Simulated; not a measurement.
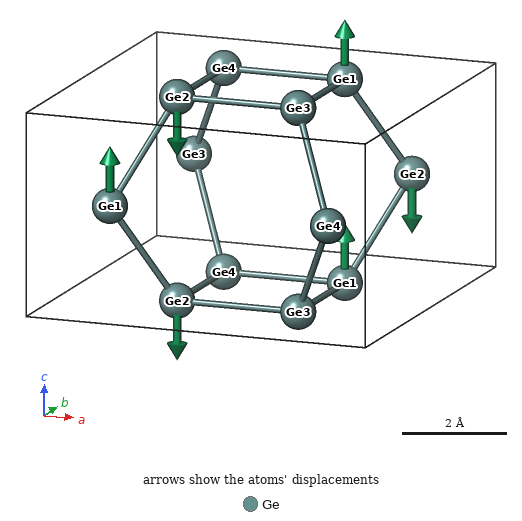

One vibrational mode of a crystal of Ge (a generated structure) at the zone centre. Displacements are drawn as green arrows; their common scale and sign are arbitrary. The picture is a ball-and-stick view of the conventional cell (2 times the calculation's cell), seen slightly off an axis. Lengths and directions refer to the drawn axes.

Theory: DFT PBE, scalar-relativistic, plane waves, PAW.

Input file:
```yaml
crystal:
  lattice:
    - [-3.5276967858, 3.5276967858, 2.0360061825]
    - [3.5276967858, -3.5276967858, 2.0360061825]
    - [3.5276967858, 3.5276967858, -2.0360061825]
  atoms:
    - { symbol: Ge, position: [0.6784583541, 0.6784583541, 0.3569167083] }
    - { symbol: Ge, position: [0.3215416459, 0.3215416459, 0.6430832917] }
    - { symbol: Ge, position: [0.3215416459, 0.6784583541, 0.0] }
    - { symbol: Ge, position: [0.6784583541, 0.3215416459, 0.0] }
basis:
  ecutwfc: 420
kpoints:
  mp_grid: { grid: [14, 14, 14] }
hamiltonian:
  xc: pbe
scf:
  occupations: { method: fermi_dirac, width: 0.15 }
output:
  eigenvalues: true
phonons:
  method: dfpt
  eigenvectors: true
```

Command:
```bash
dft run input.yaml --threads 1 --pin off --max-ram 3072MiB --backend cpu --events-out ev --progress --plain --runs-dir out
```

The frequencies depend somewhat on the k-mesh and the smearing.

> Describe the mode and give its frequency.

This is the E_g mode (doubly degenerate; one member of the set is drawn) at 32.3 meV, optical level 6 of 7, counted from below, Raman-active by symmetry. All motion is along c; atoms of one kind move against one another, with no net shift of their sublattice.

Timing: the PBE phonon run behind this took 20 min of wall time on one thread of Intel Xeon Platinum 8259CL (Skylake/Cascade Lake), with a peak memory of 2.8 GiB. The host was shared, so the time is rough. The program was a development build.
